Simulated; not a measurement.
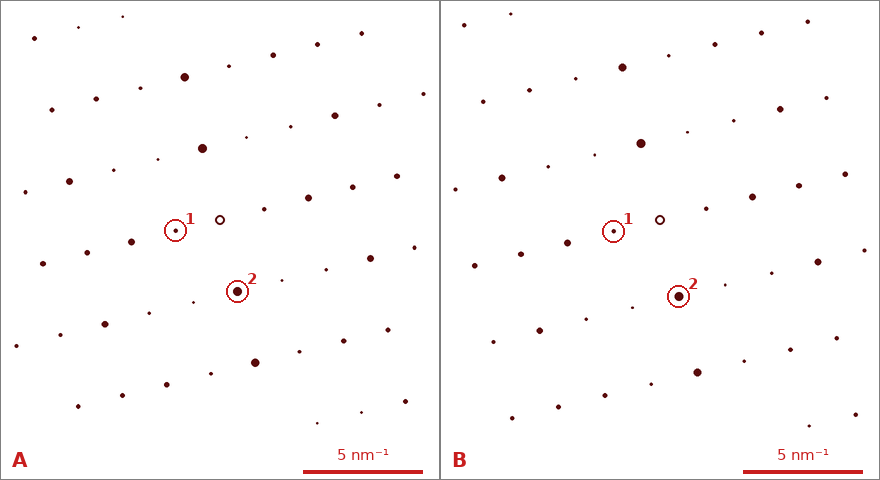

Kinematic electron diffraction patterns (300 kV, B = 0.5 Å², same scale) along [1-10] of the run's own cell, for the start and the end of one relaxation of Cs2SnF6 with the program, DFT, PAW plane waves, pbe. k mesh 5×5×5. The start is a generated model structure, and the relaxation ends in the nearest stationary point of its symmetry, not necessarily the ground state. Spot 1 is 0 0 -1 and spot 2 is 1 1 0 in both.

Start structure:

```
Cs F Sn
1.0
     6.03736    0.00000    0.00000
    -3.01868    5.22850    0.00000
     0.00000    0.00000    4.96889
Cs F Sn
2 6 1
Direct
  0.33330 0.66670 0.69500
  0.66670 0.33330 0.30500
  0.14400 0.85600 0.21300
  0.14400 0.28800 0.21300
  0.71200 0.85600 0.21300
  0.85600 0.14400 0.78700
  0.28800 0.14400 0.78700
  0.85600 0.71200 0.78700
  0.00000 0.00000 0.00000
```

Q: Which pattern belongs to the start structure, and which to the relaxed one?

A: B is the start: its cell gives d(1) = 4.969 Å, d(2) = 3.019 Å and an angle of 90.0°. A is the relaxed structure, with d(1) = 5.206 Å (+4.8 %), d(2) = 3.226 Å (+6.9 %) and 90.0°.

Q: What did the relaxation do to the structure and the energy?

A: The volume changed by +19.7 % to 20.86 Å³ an atom; with the mean shift removed, the atoms moved by up to 0.06 Å relative to the cell; the space group stayed P-3m1 (No. 164); the free energy fell by 250 meV an atom. Relaxed cell: a = 6.453 Å, b = 6.453 Å, c = 5.206 Å, α = 90.00°, β = 90.00°, γ = 120.00°.

Cost: the run behind this (9 atoms in its input) took 94 s of wall time on 2 threads of Arm Neoverse V1. Launch command: `dft run input.yaml --threads 2 --pin off --max-ram 3584MiB --backend cpu --events-out ev --progress --plain --runs-dir out`. The host was shared, and the program was a development build.
